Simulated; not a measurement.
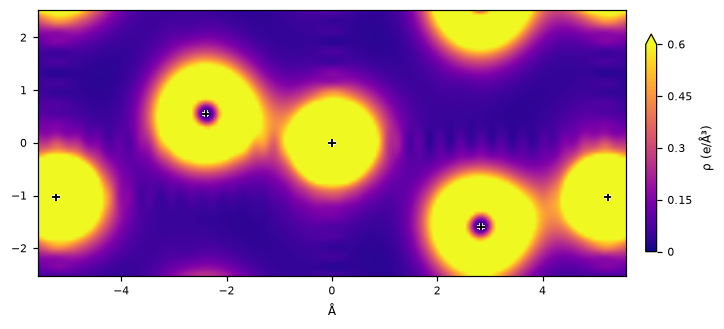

The valence charge density (pseudo) on a plane through atoms (crosses mark nuclei in the plane).

All numbers below come from DFT, PBE, plane-wave PAW, default files, scalar-relativistic.

Candidates:
A. WSe2, a = 3.27 Å, b = 3.27 Å, c = 12.88 Å, α = 90.00°, β = 90.00°, γ = 120.00°. Space group P6₃/mmc; computed pressure about 4 GPa in this cell; the program warned that a starting moment wasn't kept; spin-polarised, but the moments vanished.
B. Co3W, a = 5.12 Å, b = 5.12 Å, c = 4.04 Å, α = 90.00°, β = 90.00°, γ = 120.00°. Space group P6₃/mmc; computed pressure about 3 GPa in this cell; spin-polarised.
C. GeS, a = 10.47 Å, b = 3.64 Å, c = 4.34 Å, α = 90.00°, β = 90.00°, γ = 90.00°. Space group Pnma.

> Which system is this?

Candidate C: GeS on the (010) plane of the conventional cell, which holds Ge and S. Ge–S (2.46 Å): ρ at the midpoint is about 0.47 e/Å³.

Run times: 3 timed runs behind this (inputs of 6 to 8 atoms) took 1.9 to 3.6 min of wall time each, on one thread of Intel Xeon 6975P-C (Granite Rapids) or Intel Xeon Platinum 8259CL (Skylake/Cascade Lake). The hosts were shared, so the times are rough. The program was a development build.
